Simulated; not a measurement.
System: ThP, space group Fm-3m (No. 225) (cell built by us, not taken from a database).

The given structure:
```xyz
2
Lattice="0.0000 2.9344 2.9344 2.9344 0.0000 2.9344 2.9344 2.9344 0.0000" Properties=species:S:1:pos:R:3 pbc="T T T"
Th    2.9344    2.9344    2.9344
P     0.0000    0.0000    0.0000
```

One of the inputs:
```
crystal:
  lattice:
    - [0.0, 2.9538329774, 2.9538329774]
    - [2.9538329774, 0.0, 2.9538329774]
    - [2.9538329774, 2.9538329774, 0.0]
  atoms:
    - { symbol: Th, position: [0.5, 0.5, 0.5] }
    - { symbol: P, position: [0.0, 0.0, 0.0] }
basis:
  ecutwfc: 500
  ecutrho_ratio: 4
kpoints:
  mp_grid: { grid: [10, 10, 10] }
hamiltonian:
  xc: r2scan
scf:
  occupations: { method: gaussian, width: 0.05 }
output:
  forces: true
  stress: true
  eigenvalues: true
```

How it was computed, with an electronic-structure code: plane-wave density functional theory, PAW datasets, Gaussian smearing 0.05 eV: equation of state, the given cell scaled in volume with shape and atoms relaxed at each volume (as far as symmetry leaves them free); third-order Birch-Murnaghan fit. Level: r2SCAN, no spin polarisation.

| setting | value |
| --- | --- |
| PAW set | soft_2 |
| wave cutoff | 500 eV |
| k mesh | 10×10×10 |

V(given) is 25.27 Å³/atom.

Predict the energy above the given cell and pressure against V/V(given). The V/V(given) takes the values 0.96, 0.98, 1.00, 1.02, 1.04, 1.07.

A third-order Birch–Murnaghan fit gives V0 = 25.27 Å³/atom, B0 = 116 GPa and B′ = 4.2. The energy above the given cell is 15.73 meV/atom at V/V(given) 0.96 and 39.85 meV/atom at 1.07; the lowest computed point is at V/V(given) 1.00 (0.00 meV/atom), and no other minimum shows among the points. The pressure falls from 5.2 GPa at V/V(given) 0.96 to −6.8 GPa at 1.07, and changes sign near 1.00. The solid is metallic at every point.

| V/V(given) | energy above the given cell (meV/atom) | pressure (GPa) |
| --- | --- | --- |
| 0.96 | 15.73 | 5.2 |
| 0.98 | 3.80 | 2.4 |
| 1.00 | 0.00 | 0.0 |
| 1.02 | 3.53 | −2.2 |
| 1.04 | 13.67 | −4.2 |
| 1.07 | 39.85 | −6.8 |

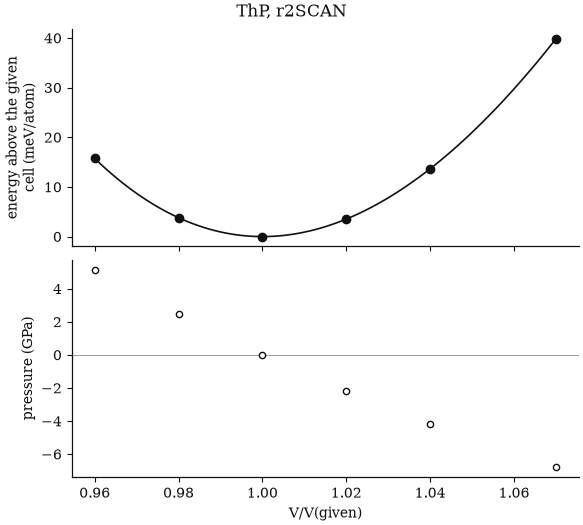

Run times: 6 of the runs behind this (r2SCAN single point; inputs of 2 atoms) took 2.6 to 9.6 s of wall time each (median 2.8 s), on 2 threads (processor not recorded). The program was a development build.
